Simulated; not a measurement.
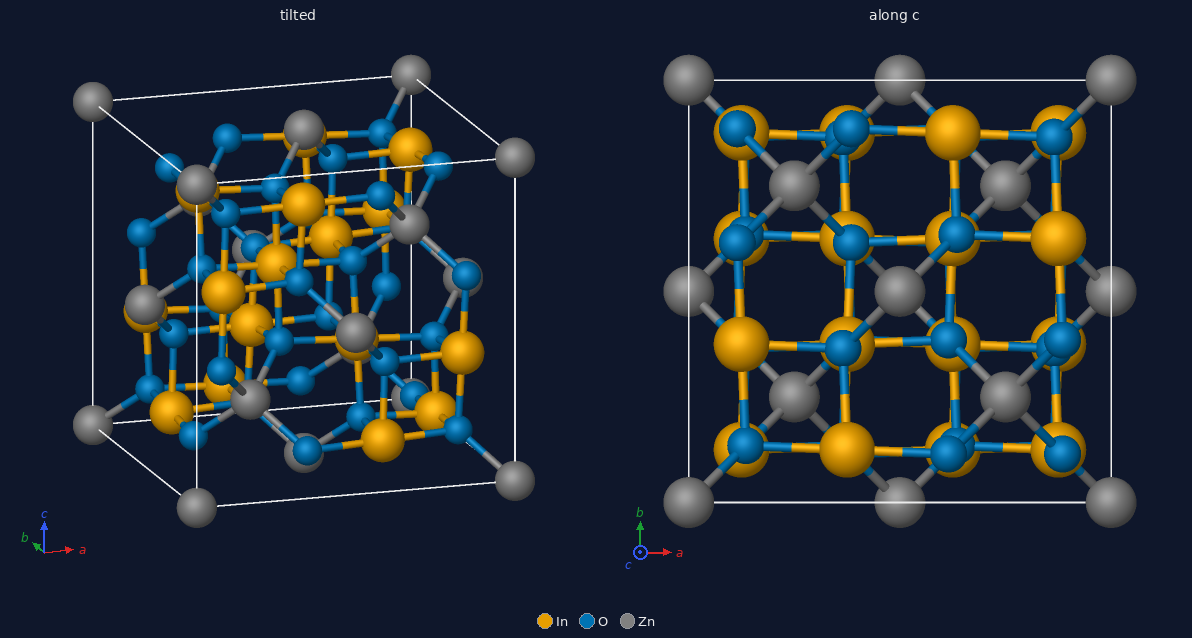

We look at a ball-and-stick model of the crystal slightly off an axis and along the c axis. The conventional unit cell is outlined; an atom on or near a face, edge or corner is repeated at each equivalent position. Cell: a = 8.92 Å, b = 8.92 Å, c = 8.92 Å, α = 90.00°, β = 90.00°, γ = 90.00°.

Shown is a generated cell, made by putting these elements into a known structure type (the compound may or may not exist in this form), as it stood before any relaxation. A calculation with the program used it as input.

Q: What is this?

A: The compound is ZnIn$_{2}$O$_{4}$. The structure has Fd-3m (No. 227) symmetry and a face-centred cubic lattice. This arrangement goes by the name spinel. Cell content 8 Zn, 16 In, 32 O; Z = 8. Each In atom has six O in a distorted octahedral arrangement at about 2.1 Å around it. The neighbours of O are three In and one Zn (about 2.1 Å to In, 2.1 Å to Zn). Zn bonds to four O in a tetrahedral arrangement at about 2.1 Å. The bonds build a three-dimensional framework.

Computed with DFT, PAW plane waves, r2SCAN. Settings: plane-wave cutoff 500 eV, k-points about 0.24 Å⁻¹ apart, cold smearing of 0.049 eV, no spin polarisation.

Q: Is it conducting or gapped at this level?

A: A semiconductor at this level, with a gap of 2.02 eV on the k-mesh.

Q: How charged are the atoms, by the Bader scheme?

A: Zn +1.32 e; In +1.95 e; O -1.30 e.

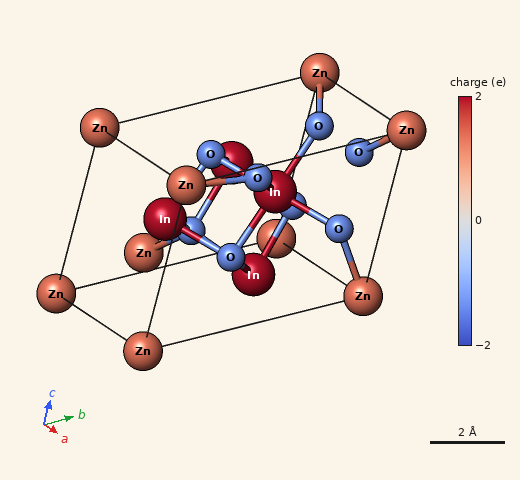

The atoms coloured by those charges. The run's cell of 14 atoms is drawn, so axes and origin can differ from the first picture.

Q: Does the calculation find this structure at rest?

A: No. The largest force is 1.31 eV/Å, on O. The pressure is 3.9 GPa, so the cell would expand.

Timing: the run behind this (14 atoms in its input) took 3.6 min (wall time) on one thread (processor not recorded). The program was a development build.
